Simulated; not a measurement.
# TiSi: a changed input and its effect

System: TiSi (Fm-3m, 2 atoms in the cell).
Method of run A: DFT HSE06, scalar-relativistic, plane waves, PAW, no spin polarisation.

Text and figures count atoms from 1; the logs count them from 0 in places.

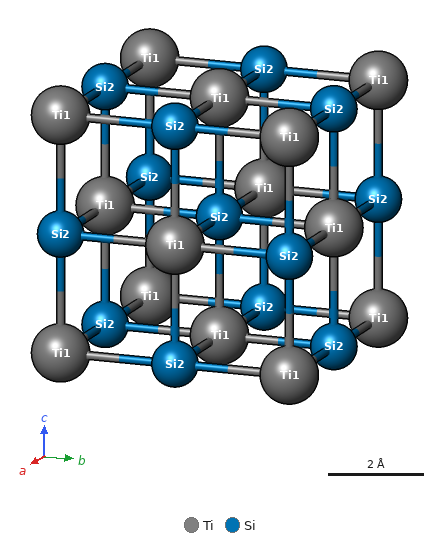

Figure 1. The input geometry (ball-and-stick view of the cell 4 times as large as that of the calculation, set on its symmetry axes, seen slightly off an axis; atoms are numbered from 1 in the order of the input). An atom can appear more than once, as a periodic image. Near neighbours in the periodic cell (some may lie outside the picture): Ti has 6 Si at 2.61 Å; Si has 6 Ti at 2.61 Å.

**Input, run A**
```yaml
crystal:
  lattice:
    - [0.0, 2.61, 2.61]
    - [2.61, 0.0, 2.61]
    - [2.61, 2.61, 0.0]
  atoms:
    - { symbol: Ti, position: [0.0, 0.0, 0.0] }
    - { symbol: Si, position: [0.5, 0.5, 0.5] }
basis:
  ecutwfc: 420
kpoints:
  mp_grid: { grid: [6, 6, 6] }
hamiltonian:
  xc: hse06
scf:
  occupations: { method: gaussian, width: 0.05 }
output:
  forces: true
  stress: true
  eigenvalues: true
```

Command:
```bash
dft run input.yaml --threads 4 --pin off --max-ram 12288MiB --backend cpu --events-out ev --progress --plain --runs-dir out
```

Hardware: 4 threads of Intel Xeon (Sapphire Rapids), 16 GiB of memory available, shared host.

**Output, shortened to warnings, some set-up lines, iterations and results (run A)**
```
Warning: output.stress: scf.convergence.dr2_threshold = 1e-7 eV (the SCF's general default) is looser than the 2e-10 eV advised for a printed stress (1e-10 eV for each atom of the cell: 2). What an SCF threshold leaves in a stress goes as its square root, and in the free energy as the threshold itself, and one threshold admits the most on a small cell: of the crystals measured, under no hybrid …
Warning: output.stress: scf.exx.energy_threshold = 1e-6 eV is looser than the 2e-8 eV advised for a stress under a hybrid functional (1e-8 eV for each atom of the cell: 2). Every SCF of the exchange loop can meet its threshold on dr2 while the loop round them stops early: no threshold on dr2 bounds what that leaves in the stress. Set scf.exx.energy_threshold to 2e-8 eV or tighter. The threshold …
Basis set: ecut = 420 eV, 725 PW (Γ), exchange–correlation on 50×50×50 points (8 copies of the dense FFT grid, shifted against one another)
Symmetry: 48 space group operations
k-points: 16 of 216
Initial density: superposition of atomic densities (neutral atoms: chi_scale 0, normalization atom), corrected by the library's trained network
[...]
SCF iter   1: F=—  HF=-3136.288024 eV  |F-HF|=—  |Δ(HF+E_count)|=         —  Δρ=5.98e-3  dr2=1.12e-2  ethr=1.77e-3  ⟨swp⟩=5.3  Hψ=795  notcnv=0
SCF iter   2: F=—  HF=-3136.287286 eV  |F-HF|=—  |Δ(HF+E_count)|=   7.38e-4  Δρ=2.95e-3  dr2=2.37e-3  ethr=6.99e-5  ⟨swp⟩=2.7  Hψ=383  notcnv=0  defer=2
SCF iter   3: F=—  HF=-3136.287386 eV  |F-HF|=—  |Δ(HF+E_count)|=   9.96e-5  Δρ=5.02e-4  dr2=1.10e-4  ethr=6.78e-7  ⟨swp⟩=2.6  Hψ=795  notcnv=0  defer=1
SCF iter   4: F=—  HF=-3136.287370 eV  |F-HF|=—  |Δ(HF+E_count)|=   1.63e-5  Δρ=9.40e-5  dr2=5.40e-6  ethr=6.78e-7  ⟨swp⟩=3.6  Hψ=365  notcnv=0  defer=1
SCF iter   5: F=—  HF=-3136.287369 eV  |F-HF|=—  |Δ(HF+E_count)|=   2.61e-7  Δρ=4.98e-5  dr2=1.49e-6  ethr=3.38e-8  ⟨swp⟩=3.3  Hψ=373  notcnv=0  defer=1
[... 11 lines ...]
SCF iter   2: F=—  HF=-3136.155109 eV  |F-HF|=—  |Δ(HF+E_count)|=   1.41e-6  Δρ=4.50e-5  dr2=3.39e-7  ethr=9.81e-9  ⟨swp⟩=3.9  Hψ=450  notcnv=0
SCF iter   3: F=—  HF=-3136.155109 eV  |F-HF|=—  |Δ(HF+E_count)|=   1.63e-8  Δρ=9.28e-6  dr2=2.15e-8  ethr=2.06e-9  ⟨swp⟩=4.1  Hψ=479  notcnv=0
SCF iter   4: F=—  HF=-3136.155109 eV  |F-HF|=—  |Δ(HF+E_count)|=   1.64e-9  Δρ=5.55e-6  dr2=1.55e-8  ethr=1.27e-10  ⟨swp⟩=4.2  Hψ=510  notcnv=0
SCF iter   5: F=-3136.155109 eV  HF=-3136.155109 eV  |F-HF|=1.73e-9  |Δ(HF+E_count)|=   4.07e-9  Δρ=2.24e-6  dr2=2.26e-9  ethr=9.07e-11  ⟨swp⟩=3.4  Hψ=404  notcnv=0
SCF 3 converged in 5 iterations: F = -3136.155109 eV  dr2 = 2.26e-9
  Residual-converged pass: ⟨swp⟩=3.0  Hψ=366  notcnv=0  max |occ|·‖R‖ = 2.3e-6 eV (tolerance 2.4e-6 eV)  dr2=2.40e-9  dr2_onsite=1.90e-10  max |Δocc| = 1.5e-11
hybrid outer 2: dexx = +1.765e-6 eV, tail = 2.74e-8 eV, Δε = 4.42e-3 eV (about 1.11e-4 eV left of the loop's levels)
hybrid SCF converged: 2 outer / 11 inner (+7 warm-up), last move |dexx| = 1.76e-6 eV, tail = 2.74e-8 eV
Stability not checked: this state was not tested for a lower state beside it, because the functional holds exact exchange (a hybrid, or Hartree-Fock), whose exchange loop this test does not read (fock_operator; see scf.lower_state_search)
Free energy (F): -3136.155109 eV
Frozen-core exchange: fock
Harris-Foulkes:  -3136.155109 eV  (|F-HF|=1.73e-9)
Internal energy: -3136.153122 eV  (E = F + TS)
E sigma→0 (E₀):  -3136.154116 eV
Entropy (-TS):   -0.001987 eV (-0.993 meV/atom)
Fermi energy:    10.234250 eV
--- Per-component energies (eV) ---
  E_band       = -213.615283
  E_kinetic    = 310.195867
  E_local      = -1032.648079  (includes V_loc(G=0)·N_el)
  E_nonlocal   = 31.274890
  E_hartree    = 422.960606
  E_xc         = -123.724542
  E_vxc        = -135.660076  (∫ρ·V_xc dr)
  E_exx        = -44.685980  (= α·E_x^exact, valence–valence)
  E_paw        = -1543.196129  (= ΣΔE_a)
  E_vpaw       = -143.325986  (= ΣTr[D̂ρ^β])
  E_aug_tail   = 0.000130  (compensation charges beyond the density's cutoff)
  E_ewald      = -1156.098832
  E_core_change = -0.231054  (= ΣΔE_core)
  E_smearing   = -0.001987  (= −TS)
  E_closure    = 0.000001  (closes the sum)
  Σ components = -3136.155109   (vs F -3136.155109, Δ=-4.55e-13)
--- Forces (eV/Å), atoms counted from 1 ---
  atom   1  Ti    -0.00000000     0.00000000    -0.00000000
  atom   2  Si    -0.00000000     0.00000000     0.00000000
  max |Σ_I F_I| component: 1.50e-30 eV/Å
--- Stress (GPa, compression-positive) ---
       -9.629282      -0.000000      -0.000000
       -0.000000      -9.629282      -0.000000
       -0.000000       0.000000      -9.629282
  P = ⅓ Tr σ = -9.6293 GPa (-96.293 kbar)
```

For run B the input was changed thus:
```diff
-    - [0.0, 2.61, 2.61]
-    - [2.61, 0.0, 2.61]
-    - [2.61, 2.61, 0.0]
+    - [0.0, 2.5313839662, 2.5313839662]
+    - [2.5313839662, 0.0, 2.5313839662]
+    - [2.5313839662, 2.5313839662, 0.0]
```

What does this change do to the results?

With the same functional and potentials, run B lies 50.6 meV per atom lower. The pressure goes from −9.63 to −0.03 GPa. The volume per atom goes from 17.78 to 16.22 Å³. The cell is scaled evenly with the atoms at fixed fractional positions, so −ΔP/Δ ln V estimates the bulk modulus midway between the two volumes: about 100 GPa. The SCF takes 17 iterations against 18. The plane waves at Γ go from 725 to 609.

**Output, shortened to warnings, some set-up lines, iterations and results (run B)**
```
Warning: output.stress: scf.convergence.dr2_threshold = 1e-7 eV (the SCF's general default) is looser than the 2e-10 eV advised for a printed stress (1e-10 eV for each atom of the cell: 2). What an SCF threshold leaves in a stress goes as its square root, and in the free energy as the threshold itself, and one threshold admits the most on a small cell: of the crystals measured, under no hybrid …
Warning: output.stress: scf.exx.energy_threshold = 1e-6 eV is looser than the 2e-8 eV advised for a stress under a hybrid functional (1e-8 eV for each atom of the cell: 2). Every SCF of the exchange loop can meet its threshold on dr2 while the loop round them stops early: no threshold on dr2 bounds what that leaves in the stress. Set scf.exx.energy_threshold to 2e-8 eV or tighter. The threshold …
Basis set: ecut = 420 eV, 609 PW (Γ), exchange–correlation on 48×48×48 points (8 copies of the dense FFT grid, shifted against one another)
Symmetry: 48 space group operations
k-points: 16 of 216
Initial density: superposition of atomic densities (neutral atoms: chi_scale 0, normalization atom), corrected by the library's trained network
[...]
SCF iter   1: F=—  HF=-3136.346232 eV  |F-HF|=—  |Δ(HF+E_count)|=         —  Δρ=5.90e-3  dr2=1.00e-2  ethr=1.77e-3  ⟨swp⟩=5.3  Hψ=803  notcnv=0
SCF iter   2: F=—  HF=-3136.345282 eV  |F-HF|=—  |Δ(HF+E_count)|=   9.49e-4  Δρ=2.88e-3  dr2=2.15e-3  ethr=6.26e-5  ⟨swp⟩=2.5  Hψ=368  notcnv=0  defer=1
SCF iter   3: F=—  HF=-3136.345266 eV  |F-HF|=—  |Δ(HF+E_count)|=   1.61e-5  Δρ=4.61e-4  dr2=8.45e-5  ethr=5.05e-7  ⟨swp⟩=2.8  Hψ=792  notcnv=0
SCF iter   4: F=—  HF=-3136.345252 eV  |F-HF|=—  |Δ(HF+E_count)|=   1.41e-5  Δρ=5.84e-5  dr2=2.98e-7  ethr=5.05e-7  ⟨swp⟩=3.1  Hψ=348  notcnv=0
SCF iter   5: F=—  HF=-3136.345253 eV  |F-HF|=—  |Δ(HF+E_count)|=   7.47e-7  Δρ=2.29e-5  dr2=2.70e-7  ethr=1.86e-9  ⟨swp⟩=4.9  Hψ=547  notcnv=0
[... 10 lines ...]
SCF iter   1: F=—  HF=-3136.256371 eV  |F-HF|=—  |Δ(HF+E_count)|=         —  Δρ=7.43e-5  dr2=1.80e-6  ethr=1.93e-6  ⟨swp⟩=4.6  Hψ=530  notcnv=0
SCF iter   2: F=—  HF=-3136.256373 eV  |F-HF|=—  |Δ(HF+E_count)|=   1.64e-6  Δρ=5.36e-5  dr2=4.13e-7  ethr=1.03e-8  ⟨swp⟩=3.9  Hψ=480  notcnv=0
SCF iter   3: F=—  HF=-3136.256373 eV  |F-HF|=—  |Δ(HF+E_count)|=   5.71e-8  Δρ=2.07e-5  dr2=1.01e-7  ethr=2.42e-9  ⟨swp⟩=4.1  Hψ=457  notcnv=0
SCF iter   4: F=-3136.256373 eV  HF=-3136.256373 eV  |F-HF|=6.13e-9  |Δ(HF+E_count)|=   1.23e-8  Δρ=6.63e-6  dr2=7.17e-9  ethr=5.93e-10  ⟨swp⟩=3.9  Hψ=417  notcnv=0  defer=1
SCF 3 converged in 4 iterations: F = -3136.256373 eV  dr2 = 7.17e-9
  Residual-converged pass: ⟨swp⟩=3.4  Hψ=402  notcnv=0  max |occ|·‖R‖ = 2.3e-6 eV (tolerance 2.4e-6 eV)  dr2=7.13e-9  dr2_onsite=2.59e-9  max |Δocc| = 1.9e-10
hybrid outer 2: dexx = +2.275e-6 eV, tail = 4.14e-8 eV, Δε = 6.10e-3 eV (about 1.83e-4 eV left of the loop's levels)
hybrid SCF converged: 2 outer / 9 inner (+8 warm-up), last move |dexx| = 2.28e-6 eV, tail = 4.14e-8 eV
Stability not checked: this state was not tested for a lower state beside it, because the functional holds exact exchange (a hybrid, or Hartree-Fock), whose exchange loop this test does not read (fock_operator; see scf.lower_state_search)
Free energy (F): -3136.256373 eV
Frozen-core exchange: fock
Harris-Foulkes:  -3136.256373 eV  (|F-HF|=6.13e-9)
Internal energy: -3136.254321 eV  (E = F + TS)
E sigma→0 (E₀):  -3136.255347 eV
Entropy (-TS):   -0.002052 eV (-1.026 meV/atom)
Fermi energy:    11.437498 eV
--- Per-component energies (eV) ---
  E_band       = -193.219642
  E_kinetic    = 314.259637
  E_local      = -985.090087  (includes V_loc(G=0)·N_el)
  E_nonlocal   = 31.990661
  E_hartree    = 408.529872
  E_xc         = -124.964858
  E_vxc        = -137.288155  (∫ρ·V_xc dr)
  E_exx        = -45.078086  (= α·E_x^exact, valence–valence)
  E_paw        = -1543.667260  (= ΣΔE_a)
  E_vpaw       = -143.992653  (= ΣTr[D̂ρ^β])
  E_aug_tail   = 0.000119  (compensation charges beyond the density's cutoff)
  E_ewald      = -1192.003264
  E_core_change = -0.231054  (= ΣΔE_core)
  E_smearing   = -0.002052  (= −TS)
  E_closure    = -0.000001  (closes the sum)
  Σ components = -3136.256373   (vs F -3136.256373, Δ=0.00e0)
--- Forces (eV/Å), atoms counted from 1 ---
  atom   1  Ti    -0.00000000    -0.00000000     0.00000000
  atom   2  Si    -0.00000000     0.00000000     0.00000000
  max |Σ_I F_I| component: 6.49e-31 eV/Å
--- Stress (GPa, compression-positive) ---
       -0.026612      -0.000000      -0.000000
        0.000000      -0.026612       0.000000
       -0.000000      -0.000000      -0.026612
  P = ⅓ Tr σ = -0.0266 GPa (-0.266 kbar)
```

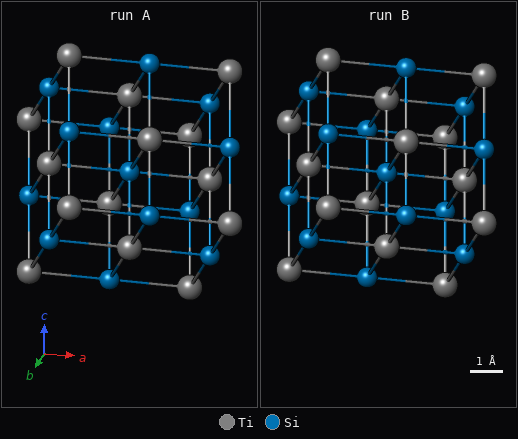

Figure 2. The two input geometries at one scale (ball-and-stick view of the cell 4 times as large as that of the calculation, set on its symmetry axes, seen at an oblique angle). The atoms keep their places relative to the cell (all moves are under 0.005 Å). The drawn cell changes as follows: a = b = c 5.220 → 5.063 Å (−3.0 %); the volume changes by −8.8 %. Among the contacts that change: Si–Ti 2.610 → 2.531 Å.

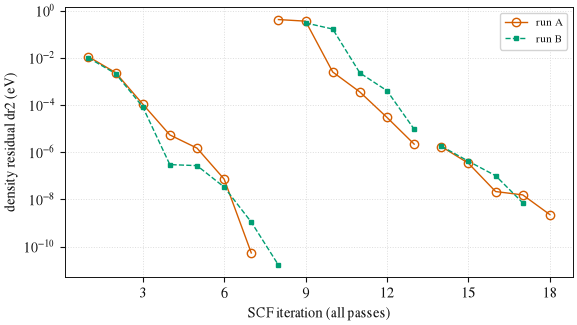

Figure 3. Convergence of the two runs: density residual dr2 against the SCF iteration. A break in a curve parts two SCF passes. Run A takes 18 iterations in all, and run B takes 17.

**The two runs side by side**

```csv
quantity,run A,run B
outcome,converged,converged
free energy per atom (eV),−1568.0776,−1568.1282
"energy per atom, smearing taken to zero (eV)",−1568.0771,−1568.1277
gap on the mesh (eV),0.00,0.00
pressure (GPa),−9.63,−0.03
volume per atom (Å³),17.78,16.22
largest force (eV/Å),0.000,0.000
SCF iterations,18,17
irreducible k-points,16,16
plane waves at Γ,725,609
wall time (shared host),8 s,8.2 s
```

For both runs: Warnings: the exchange loop's threshold is looser than advised for the stress; the SCF threshold is looser than advised for the printed stress. For run A: The cell is under a tension of 9.6 GPa at this level, so it is not at its volume of zero pressure.
